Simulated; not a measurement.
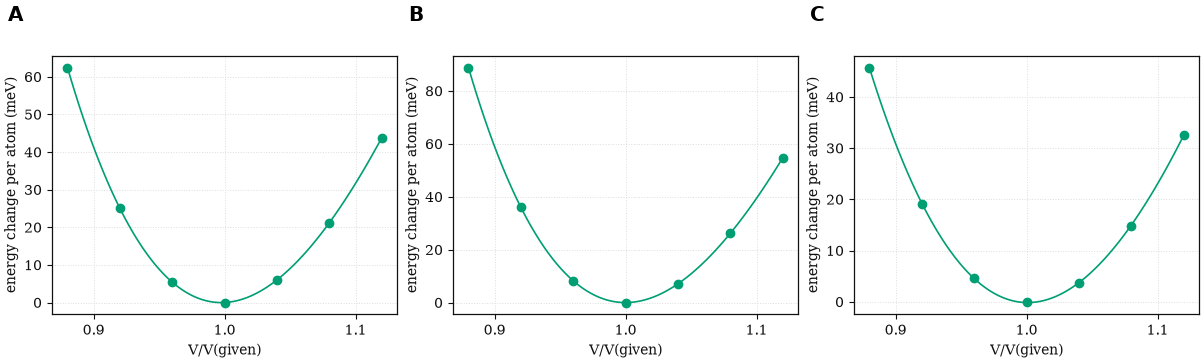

Each panel shows the energy change per atom against V/V(given) for one of these solids: Al, Im-3m (No. 229), 17.3 Å³/atom; Cu, P6_3/mmc (No. 194), 12.4 Å³/atom; P, Fd-3m (No. 227), 21.3 Å³/atom.

How it was computed, with an electronic-structure code: plane-wave DFT, scalar-relativistic PAW made under PBE with cores redone for the functional, no dispersion; the given relaxed cell is scaled uniformly, energy at zero smearing counts from the unscaled cell, pressure at the given Fermi-Dirac smearing is positive in compression. Level: RPBE, no spin polarisation.

Question: Which panel belongs to which solid?

Answer: A is Al (energy change per atom from 0.00 meV to 62.41 meV, V0 17.23 Å³/atom, B0 66.7 GPa); B is Cu (energy change per atom from 0.00 meV to 88.78 meV, V0 12.4 Å³/atom, B0 123 GPa); C is P (energy change per atom from 0.00 meV to 45.70 meV, V0 21.28 Å³/atom, B0 40.2 GPa).

Timing: 21 timed runs behind this (RPBE equation of state) took 0.43 to 7.2 s of wall time each (median 0.6 s), on 2 threads of Arm Neoverse V1 (where recorded). Some hosts were shared, so the times are rough. The program was a development build.
